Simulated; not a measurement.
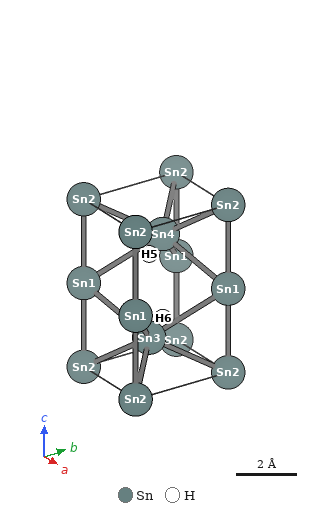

Starting structure of solid Sn2H (a generated structure, set up in P6_3/mmc). The picture is a ball-and-stick view of the cell of the calculation, seen slightly off an axis.

Theory: DFT PBE, scalar-relativistic, plane waves, PAW.

Input file:
```yaml
crystal:
  lattice:
    - [4.9434372351, 0.0, 0.0]
    - [-2.4717186176, 4.2811422277, 0.0]
    - [0.0, 0.0, 5.8246342962]
  atoms:
    - { symbol: Sn, position: [0.0, 0.0, 0.5] }
    - { symbol: Sn, position: [0.0, 0.0, 0.0] }
    - { symbol: Sn, position: [0.6666666667, 0.3333333333, 0.25] }
    - { symbol: Sn, position: [0.3333333333, 0.6666666667, 0.75] }
    - { symbol: H, position: [0.6666666667, 0.3333333333, 0.75] }
    - { symbol: H, position: [0.3333333333, 0.6666666667, 0.25] }
basis:
  ecutwfc: 420
kpoints:
  mp_grid: { grid: [12, 12, 6] }
hamiltonian:
  xc: pbe
scf:
  occupations: { method: gaussian, width: 0.1 }
output:
  forces: true
  stress: true
  eigenvalues: true
relax:
  adjacent_minimum: "off"
  f_tol: 0.01
  max_steps: 80
  cell: { stress_tol: 0.05 }
```

Run as
```bash
dft run input.yaml --threads 1 --pin off --max-ram 2560MiB --backend cpu --events-out ev --progress --plain --runs-dir out
```

### Predict the outcome.

No atom moves by more than 0.005 Å relative to the cell. The drawn cell changes as follows: a = b 4.943 → 3.619 Å (−26.8 %), c 5.825 → 10.756 Å (+84.7 %); the volume changes by −1.0 %. Near-neighbour distances that change, for instance: Sn1–Sn2 2.912 → 5.378 Å, Sn3–H6 2.854 → 2.090 Å, Sn1–Sn3 3.204 → 3.406 Å. New near contacts form: Sn3–H6 (2.85 → 2.09 Å), Sn4–H5 (2.85 → 2.09 Å). Among the angles between lasting bonds that change: Sn3–Sn1–Sn3 101.0° → 64.2°, Sn3–Sn1–Sn4 79.0° → 115.8°, Sn1–Sn3–Sn2 127.1° → 144.3°. The space group stays P6_3/mmc (No. 194). Over 27 accepted moves (32 points after the start) the energy falls by 205 meV per atom. All forces vanish by symmetry, so only the cell relaxes. Pressure: 0.16 GPa at the start and 0.00 GPa at the end. The line search rejected the trial step at point 7 of the run, counted from 0. The SCF was repeated 4 times at an unchanged geometry on a basis and grid sized afresh for the cell, which shifted the energy by 14.6 meV per atom at most. Cost: 12 min on 1 thread of Intel(R) Xeon(R) Processor @ 2.70GHz (shared host), peak memory 0.58 GiB.

Step by step:

```csv
step,"E − E(0), meV/atom","pressure, GPa","volume, Å³/atom",note
0,0.00,0.16,20.545,
1,-5.93,-0.36,20.606,
2,-20.25,2.13,19.408,
3,-38.65,0.34,19.971,
4,-59.18,0.55,19.810,
5,-70.83,0.46,19.773,
6,-75.51,-0.30,19.902,
7,-51.76,5.46,18.118,rejected
8,-75.94,-0.06,19.772,
9,-76.02,0.03,19.676,
10,-76.06,0.00,19.716,
11,-90.69,0.96,19.716,"same geometry, new basis"
12,-105.28,1.11,19.696,
13,-119.99,0.81,19.797,
15,-139.92,0.67,19.873,
16,-144.21,-0.74,20.428,
17,-150.94,0.84,19.719,
18,-152.19,-0.55,20.096,
19,-152.63,-0.05,19.902,
20,-152.65,-0.01,19.872,
22,-177.61,0.97,19.824,
23,-189.52,1.04,19.815,
24,-197.69,0.62,19.980,
25,-202.91,0.15,20.200,
26,-202.91,0.41,20.203,
27,-203.77,-0.32,20.447,
29,-203.97,0.01,20.308,
30,-204.94,0.05,20.308,"same geometry, new basis"
31,-204.96,0.00,20.338,
32,-204.97,0.00,20.338,"same geometry, new basis"
```

The structure at the end:

```
CELL_PARAMETERS angstrom
3.61941 0.00000 0.00000
-1.80970 3.13450 0.00000
0.00000 0.00000 10.75618
ATOMIC_POSITIONS crystal
Sn 0.00000 0.00000 0.50000
Sn 0.00000 0.00000 0.00000
Sn 0.66667 0.33333 0.25000
Sn 0.33333 0.66667 0.75000
H 0.66667 0.33333 0.75000
H 0.33333 0.66667 0.25000
```

After the run, drawn alike:

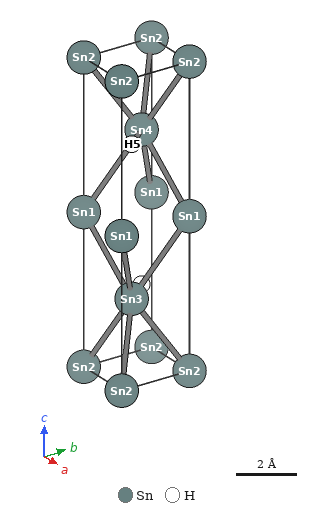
